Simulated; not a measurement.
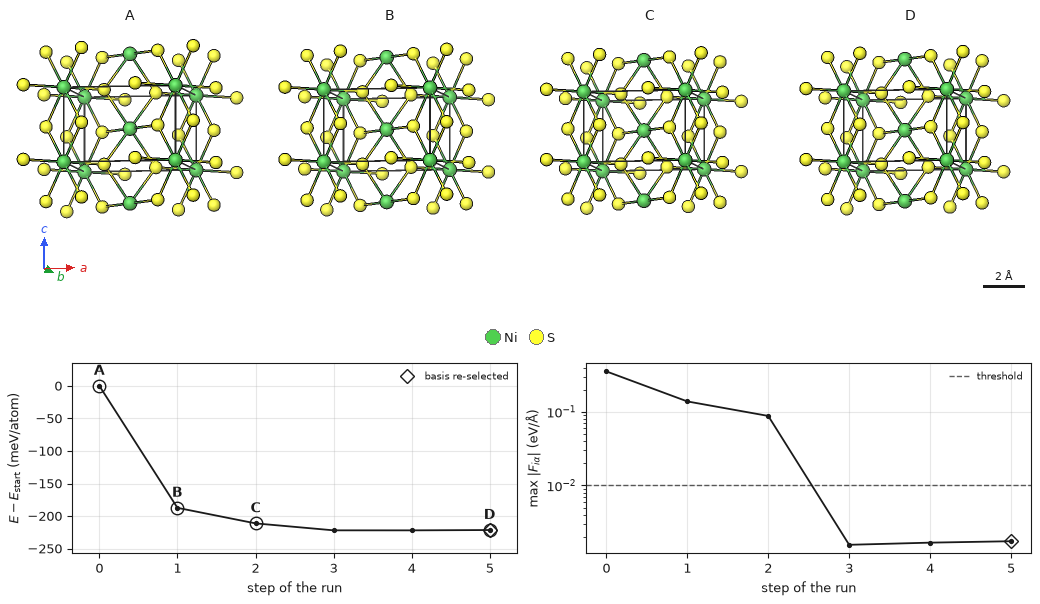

Frames of a relaxation of crystalline NiS2 (built on the rutile type), marked on the history of the run. Style: ball-and-stick. Shown: the cell of the calculation, from a free direction.

Method: DFT, PBEsol, plane waves, PAW. (plane-wave cutoff 420 eV; k-point mesh 4 × 4 × 6; occupations fermi dirac; smearing width 0.03 eV; no spin polarisation; cell and atoms relaxed; force threshold 0.01 eV/Å; at most 120 steps)

> What happens along the run?

The largest moves relative to the cell, 0.023 Å, are those of S atoms. Ni stays in place. The drawn cell changes as follows: a = b 5.559 → 5.130 Å (−7.7 %), c 3.669 → 3.488 Å (−4.9 %); the volume changes by −19.0 %. Near-neighbour distances that change, for instance: Ni–S 2.398 → 2.236 Å. Bond angles that change, for instance: Ni–S–Ni 100.2° → 102.8°, S–Ni–S 100.2° → 102.8°, S–Ni–S 79.8° → 77.2°. The space group stays P4_2/mnm (No. 136). The energy falls by 221 meV per atom in 4 accepted moves (5 points after the start). Largest force component: 0.35 eV/Å at the start, 0.0017 eV/Å at the end. The pressure goes from −16.03 to 0.01 GPa. At 1 point the geometry stayed and the basis and grid were re-selected for the new cell (energy shift of 0.5 meV per atom at most each time). Cost: 18 s on 2 threads of Arm Neoverse V2, on a shared host, peak memory 0.4 GiB. Energy changes below include the shifts from bases selected anew. From step 0 to 1: S atoms move most (0.02 Å), volume −12.4 %, energy −187 meV per atom. From step 1 to 2: volume −11.4 %, energy −23.9 meV per atom. From step 2 to 5: volume +4.3 %, energy −10.2 meV per atom.
